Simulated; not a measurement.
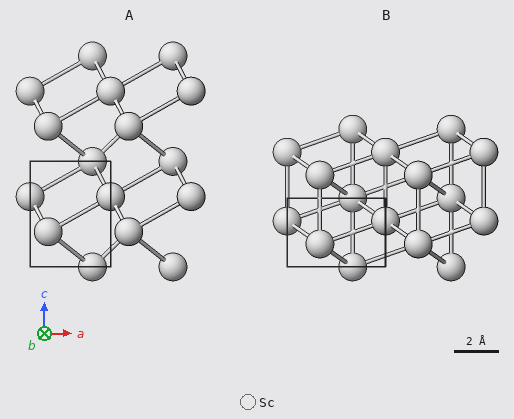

Two geometries of solid Sc (built on the trigonal selenium_152 type) (coarse preliminary run), drawn at one scale. One is the start of a relaxation, the other its converged end. The picture is a ball-and-stick view of the cell of the calculation, repeated 2 × 1 × 2 with one cell outlined, seen along the b axis.

Method: DFT PBE, scalar-relativistic, plane waves, PAW. Settings: plane-wave cutoff 420 eV; k-point mesh 6 × 6 × 4; occupations gaussian; smearing width 0.1 eV; no spin polarisation; cell and atoms relaxed; force threshold 0.04 eV/Å; at most 70 steps.

> Which geometry has the lower energy?

Structure B is the relaxed one. Case: trigonal selenium type (P3_121, No. 152). The largest moves relative to the cell, 0.56 Å, are those of Sc atoms. The drawn cell changes as follows: a = b 4.271 → 5.220 Å (+22.2 %), c 4.845 → 3.163 Å (−34.7 %); the volume changes by −2.5 %. Near-neighbour distances that change, for instance: Sc–Sc 4.845 → 3.163 Å, Sc–Sc 2.321 → 3.193 Å, Sc–Sc 3.361 → 3.193 Å. Bond angles that change, for instance: Sc–Sc–Sc 103.1° → 70.3°, Sc–Sc–Sc 78.9° → 109.7°, Sc–Sc–Sc 99.0° → 70.3°. The space group (tolerance 0.01 Å) goes from P3_121 (No. 152) to R-3m (No. 166). Over 12 accepted moves (14 points after the start) the energy falls by 1392 meV per atom. The largest force component goes from 2.6 to 0.0002 eV/Å. Pressure: 0.01 GPa at the start and −0.02 GPa at the end. The SCF was repeated twice at an unchanged geometry on a basis and grid sized afresh for the cell, which shifted the energy by 12.1 meV per atom at most. The run took about 60 core-seconds on a shared host.
